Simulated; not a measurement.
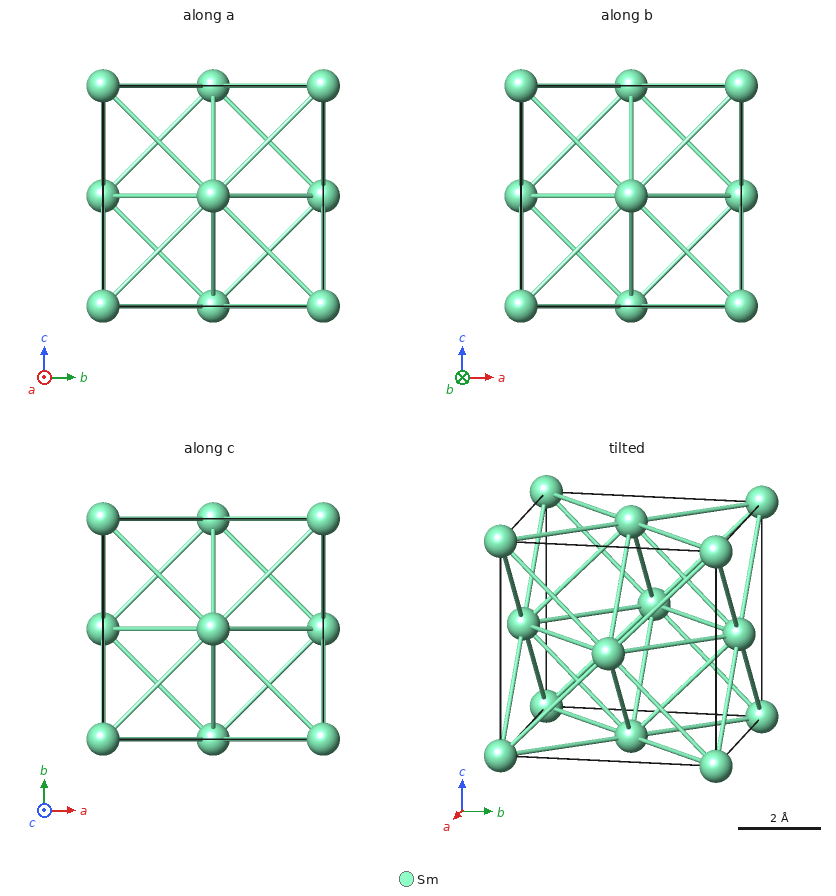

The structure above is drawn in ball-and-stick style and viewed along the a axis, along the b axis, along the c axis and slightly off an axis. The frame is the conventional unit cell; atoms at its boundary are shown with their periodic copies.

Lattice parameters: a = 5.375 Å, b = 5.375 Å, c = 5.375 Å, α = 90.00°, β = 90.00°, γ = 90.00°. Put a along x and b in the xy plane.

**From the views, write a POSCAR file.**

```
Sm
1.0
     5.375    0.000    0.000
     0.000    5.375    0.000
     0.000    0.000    5.375
Sm
4
Direct
  0.0000 0.0000 0.0000
  0.0000 0.5000 0.5000
  0.5000 0.0000 0.5000
  0.5000 0.5000 0.0000
```

The model was built from a structure type filled with this element by a generator (whether the element takes this form wasn't checked). It is drawn as it came out of a relaxation with the program, DFT, PBE, PAW with the program's default frozen-core files, scalar-relativistic.

Timing: the run behind this took 25 s on one thread (processor not recorded). Command: `dft run input.yaml --threads 1 --pin off --max-ram 3072MiB --backend cpu --events-out ev --progress --plain --runs-dir out`. The program was a development build.
